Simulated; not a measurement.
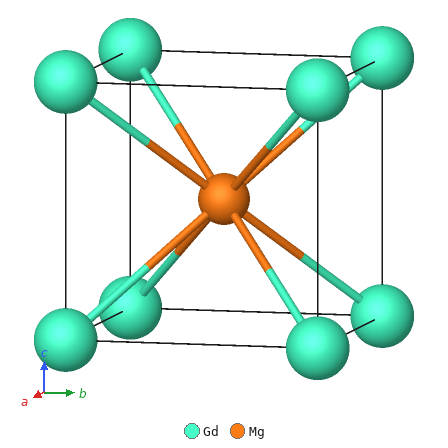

System: GdMg, space group Pm-3m (No. 221) (cell built by us, not taken from a database). The picture shows the conventional cell.

The given structure:
```yaml
crystal:
  lattice:
    - [3.86867, 0.00000, 0.00000]
    - [0.00000, 3.86867, 0.00000]
    - [0.00000, 0.00000, 3.86867]
  atoms:
    - { symbol: Gd, position: [0.00000, 0.00000, 0.00000] }
    - { symbol: Mg, position: [0.50000, 0.50000, 0.50000] }
```

Input of one of the runs behind the figure:
```
crystal:
  lattice:
    - [3.8686723565, 0.0, 0.0]
    - [0.0, 3.8686723565, 0.0]
    - [0.0, 0.0, 3.8686723565]
  atoms:
    - { symbol: Gd, position: [0.0, 0.0, 0.0], spin: 8.13 }
    - { symbol: Mg, position: [0.5, 0.5, 0.5] }
basis:
  ecutwfc: 420
  ecutrho_ratio: 4
kpoints:
  mp_grid: { grid: [8, 8, 8] }
hamiltonian:
  xc: revpbe
  hubbard:
    sites:
      - { species: Gd, l: f, u_eff: 6.0, starting_ns: start.occupation_matrices }
    ns_hold: { iters: 6 }
scf:
  occupations: { method: gaussian, width: 0.05 }
  lower_state_search: "off"
output:
  forces: true
  stress: true
  eigenvalues: true
  populations: true
  hubbard: { sites: [{ species: Gd, l: f }] }
magnetization:
  spin_polarized: true
```

Command:
```bash
dft run input.yaml --threads 4 --pin off --max-ram 6144MiB --backend cpu --events-out ev --progress --plain --runs-dir out
```

Calculation: plane-wave density functional theory, PAW datasets, Gaussian smearing 0.05 eV: equation of state, the given zero-pressure cell scaled in volume with shape and atoms relaxed (as far as symmetry leaves them free). Level: revPBE, collinear spin. Hubbard U_eff: Gd 6 eV. The state reached is ferromagnetic.

exact exchange fraction 0; fraction rule fixed; exchange screening 0 1/Å; wave cutoff 420 eV; k mesh 8×8×8.

V(given) is 28.95 Å³/atom.

Describe the result: the energy above the given cell against V/V(given). The V/V(given) takes the values 0.96, 0.98, 1.00, 1.02, 1.04.

The energy above the given cell is 5.72 meV/atom at V/V(given) 0.96 and 5.45 meV/atom at 1.04; the lowest computed point is at V/V(given) 1.00 (0.00 meV/atom). The bulk modulus is 38.6 GPa. The bulk modulus pressure slope is 2.82. The gap on the k mesh is 0 eV.

| V/V(given) | energy above the given cell (meV/atom) |
| --- | --- |
| 0.96 | 5.72 |
| 0.98 | 1.36 |
| 1.00 | 0.00 |
| 1.02 | 1.44 |
| 1.04 | 5.45 |

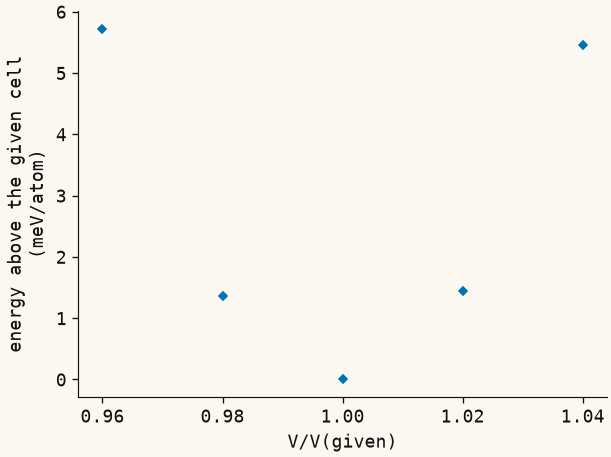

Keep in mind: filled bands differ between k-points; no spin-orbit coupling, which matters for these elements; not tested for a lower state; state of the open shells carried from another run.

Time and hardware: 5 of the runs behind this (revPBE+U single point; inputs of 2 atoms) took 2.8 to 3.5 s of wall time each (median 3 s), on 4 threads of Arm Neoverse V1. The hosts were shared, and the program was a development build.
